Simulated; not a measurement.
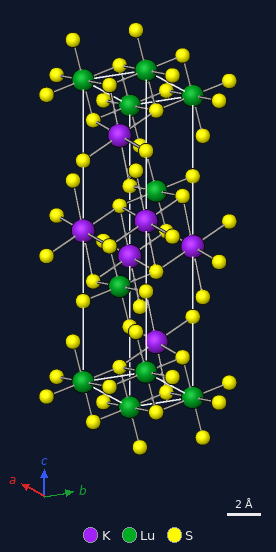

Reference structure: solid KLuS2 (built on the NaFeO2 type). Style: ball-and-stick. Shown: the conventional cell (3 times the calculation's cell), from a free direction. Lengths and directions refer to the drawn axes.

All numbers below come from DFT PBE, scalar-relativistic, plane waves, PAW. Settings: plane-wave cutoff 420 eV; k-point mesh 10 × 10 × 10; occupations gaussian; smearing width 0.05 eV; no spin polarisation.

The variant: The cell is strained by +1.0 % along [1 −3 0], −1.0 % along [3 2 0], none along the third axis (volume 0.0 %), the atoms keeping their fractional coordinates. No relaxation follows.

Q: What is the effect?

A: The energy rises by 1.1 meV per atom. Pressure: 0.0 GPa before, 0.0 GPa after. The principal stresses (compression positive) are 0.8 GPa roughly along [3 2 0], −0.8 GPa roughly along [1 −2 0], none along the third axis. The largest forces, 0.025 eV/Å, act on 2 S atoms of the calculation's cell. Near-neighbour distances before and after: Lu–S 2.720 → 2.703 to 2.736 Å, K–S 3.189 → 3.175 to 3.203 Å. The space group (tolerance 0.01 Å) goes from R-3m (No. 166) to P-1 (No. 2).

Wall-clock times with 4 atoms in the input: PBE single point, 43 s; PBE cell relaxation, 63 s. They ran on 2 threads of Arm Neoverse V1. The times give a sense of scale, and aren't a controlled comparison. The hosts were shared with other jobs. The program was a development build.
